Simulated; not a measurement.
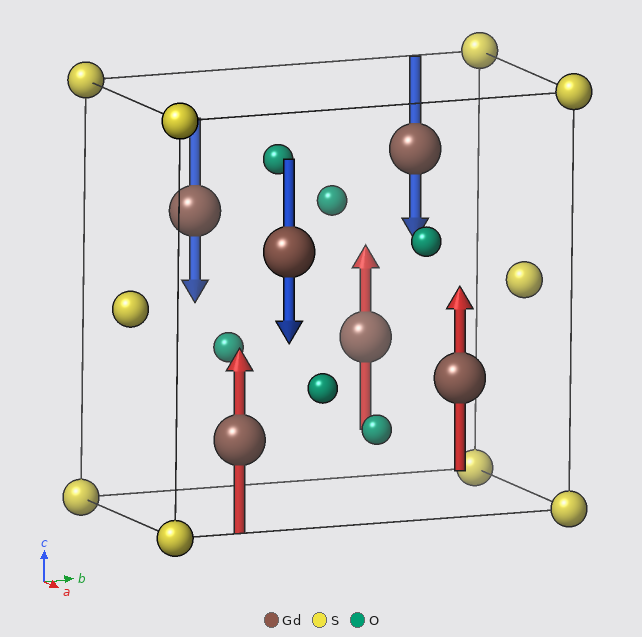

Crystal structure, spheres-only style, seen slightly off an axis. The frame is the cell (the run's own, in a reduced setting); atoms at its boundary are shown with their periodic copies. Arrows are the site magnetic moments above 0.25 μB (those induced on non-metal atoms are left out); longer means larger, and red and blue are up and down (without spin-orbit coupling the axis itself is arbitrary).

This is the state reached for Gd2SO2. Theory: DFT PBE, scalar-relativistic, plane waves, PAW. Numerical settings: an energy cutoff of 420 eV, k-points about 0.23 Å⁻¹ apart, Gaussian smearing of 0.05 eV, collinear spins.

Question: Which kind of magnetic order is this?

Answer: Antiferromagnetic (within this cell). Site moments: 2 Gd +6.8 μB and 2 Gd −6.8 μB. The net spin moment of the whole cell is 0.0 μB.

Starting structure: a structure type known for this compound. The cell was then strained or its atoms displaced on purpose. The program was used for an electronic-structure calculation on it.

Timing: the PBE single point behind this (10 atoms in its input) took 46 s of wall time on 4 threads of Arm Neoverse V1, with a peak memory of 1.5 GiB. The command was `dft run input.yaml --threads 4 --pin off --max-ram 8192MiB --backend cpu --events-out ev --progress --plain --runs-dir out`. The host was shared, and the program was a development build.
